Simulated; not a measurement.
K2Si4O9

```
K Si O
1.0
     4.93890    0.00000    0.00000
     0.13455    8.34534    0.00000
     0.06752    3.91852   11.93214
K Si O
4 8 18
Direct
  0.74442 0.58662 0.34858
  0.25558 0.41338 0.65142
  0.23438 0.93651 0.14037
  0.76562 0.06349 0.85963
  0.71244 0.18317 0.55401
  0.20172 0.44176 0.14555
  0.20673 0.19835 0.39852
  0.28756 0.81683 0.44599
  0.79327 0.80165 0.60148
  0.79828 0.55824 0.85445
  0.70277 0.67140 0.06297
  0.29723 0.32860 0.93703
  0.71300 0.64755 0.71826
  0.89282 0.22645 0.43163
  0.38510 0.60804 0.08975
  0.28700 0.35245 0.28174
  0.39442 0.20680 0.50628
  0.10718 0.77355 0.56837
  0.60558 0.79320 0.49372
  0.75865 0.69687 0.92271
  0.61490 0.39196 0.91025
  0.24135 0.30313 0.07729
  0.88539 0.50313 0.14065
  0.24295 0.02051 0.37143
  0.11461 0.49687 0.85935
  0.76641 0.30014 0.63018
  0.75705 0.97949 0.62857
  0.23359 0.69986 0.36982
  0.25025 0.16318 0.90486
  0.74975 0.83682 0.09514
```

Space group P-1; a cell that goes back to a database of computed crystals (as listed there, or changed since), not necessarily the ambient phase; not relaxed (largest force 1.0 eV/Å); computed pressure about −3 GPa in this cell.

Computed with DFT, PBE, plane-wave PAW, default files, scalar-relativistic.

What will maps of the valence pseudo-density and electron localisation function show?

Si–O (1.63 Å): ρ is about 1.2 e/Å³ halfway; the ELF peaks at about 0.85 between the atoms (a shared but strongly polarised pair).

Does the calculation give a band gap?

It is gapped, with a Kohn–Sham gap of 4.4 eV at the computed k-points (the band edges may lie off the mesh, which would make the gap smaller).

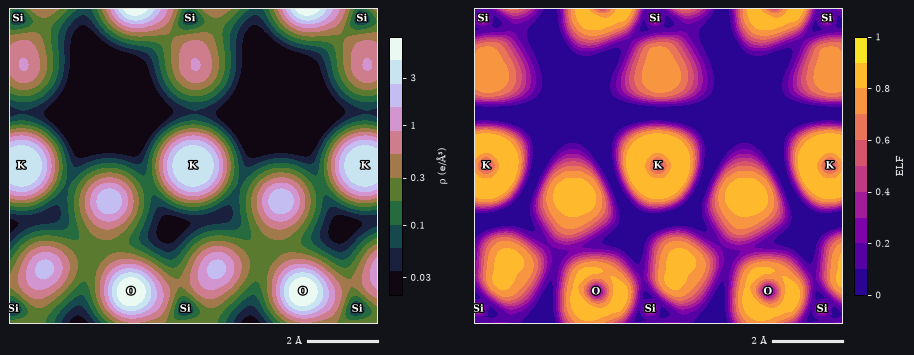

Computed valence pseudo-density and electron localisation function on the (001) plane of the conventional cell, in this order. Atoms just off the plane (Si, 0.9 Å away and O, 0.5 Å away) can leave unmarked features too.

In a PAW calculation such maps are meaningful between the atoms, not at the nuclei.

Time and hardware: the run behind this (30 atoms in its input) took 66 s of wall time on one thread (processor not recorded). The command was `dft run input.yaml --threads 1 --pin off --max-ram 3072MiB --backend cpu --events-out ev --progress --plain --runs-dir out`. The program was a development build.
